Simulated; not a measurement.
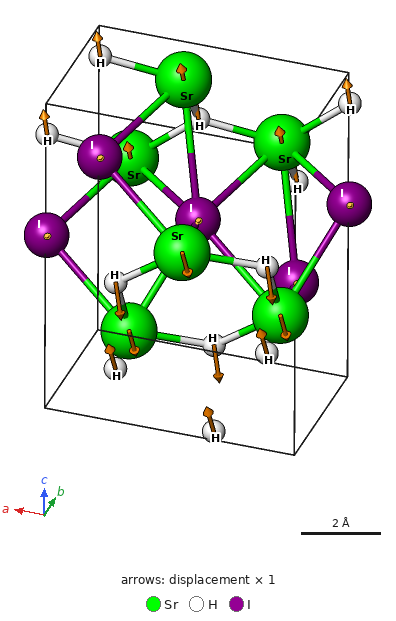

A relaxation of crystalline Sr2H3I (built on the Sm2Ga3Cu-156 type type). The starting structure is drawn; orange arrows show the displacements (the part carried along by the change of the cell is left out), at their true length.

Style: ball-and-stick. Shown: the larger cell on standard axes (2 times the calculation's cell), from a free direction.

Case: shaken.

Theory: DFT, PBEsol, plane waves, PAW. (plane-wave cutoff 420 eV; k-point mesh 6 × 6 × 2; occupations fermi dirac; smearing width 0.05 eV; no spin polarisation; cell and atoms relaxed; force threshold 0.01 eV/Å; at most 120 steps)

Q: Describe the change and its energy.

A: The atom that moves furthest relative to the cell is an H atom (1.09 Å roughly along [−1 −3 −1]). Largest moves by element: H 1.09 Å, Sr 0.94 Å, I 0.21 Å. Cell: a 6.737 → 7.177 Å (+6.5 %), b 4.013 → 4.144 Å (+3.3 %), c 9.190 → 8.144 Å (−11.4 %), α 90.7° → 104.7°, β 90.2° → 98.4°, γ 90.3° → 90.0°. Volume −6.8 %. Some distances before and after: H–Sr 5.235 → 2.823 Å, H–Sr 4.594 → 2.442 Å, H–Sr 4.362 → 2.343 Å, H–Sr 3.432 → 2.824 Å. New bonds form, among them: H–Sr (4.36 → 2.34 Å), H–Sr (4.59 → 2.44 Å). Among the angles between lasting bonds that change: H–Sr–I 131.1° → 142.4°, H–Sr–I 131.9° → 142.4°, H–Sr–I 132.8° → 142.4°. The space group (tolerance 0.01 Å) goes from P1 (No. 1) to R3m (No. 160). After 13 accepted moves (16 points after the start) the energy has fallen by 248 meV per atom. Largest force component: 0.14 eV/Å at the start, 0.0019 eV/Å at the end. Pressure: 1.10 GPa at the start and 0.02 GPa at the end. The line search rejected the trial step at point 10 of the run, counted from 0. At 2 points the geometry stayed and the basis and grid were re-selected for the new cell (energy shift of 0.6 meV per atom at most each time).

The PBEsol relaxation behind this (6 atoms in its input) needed 78 s of wall time on 2 threads of Arm Neoverse V2, with a peak memory of 0.41 GiB. Command: `dft run input.yaml --threads 2 --pin off --max-ram 2211MiB --backend cpu --events-out ev --progress --plain --runs-dir out`. The host was shared with other jobs. The program was a development build.
